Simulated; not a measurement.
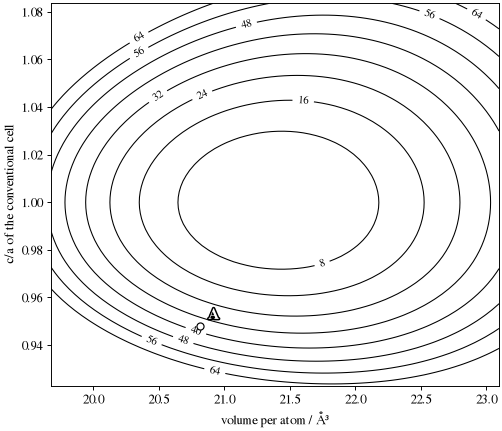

LuSe (Fm-3m, No. 225; 2 atoms in the cell). The energy is mapped over volume and the cell's shape. The first coordinate is: volume per atom; the second: c/a of the conventional cell. Nothing is relaxed (symmetry fixes all fractional coordinates). Grid: 7 × 7 points. Points are written as (first, second). All energies are given in meV/atom relative to the lowest grid point. Method: DFT PBEsol, scalar-relativistic, plane waves, PAW. Settings: cutoff 420 eV, k-mesh 16×16×16, gaussian smearing 0.15 eV, no spin polarisation.

In the figure: contour lines labelled in meV/atom (none above 64), the point A. Between grid points the surface is interpolated.

### Is A at rest? If not, where is it pushed?

A, at (20.82 Å³, 0.948), is not a stationary point. The computed force is 22 meV/atom for each Å³ towards larger values of volume per atom and 1300 meV/atom for each unit towards larger values of c/a of the conventional cell.

Run time: a run of the calculation behind this (2 atoms in its input) took 8.3 min of wall time on 2 threads of Intel Xeon 6975P-C (Granite Rapids). The host was shared with other jobs. The program was a development build.
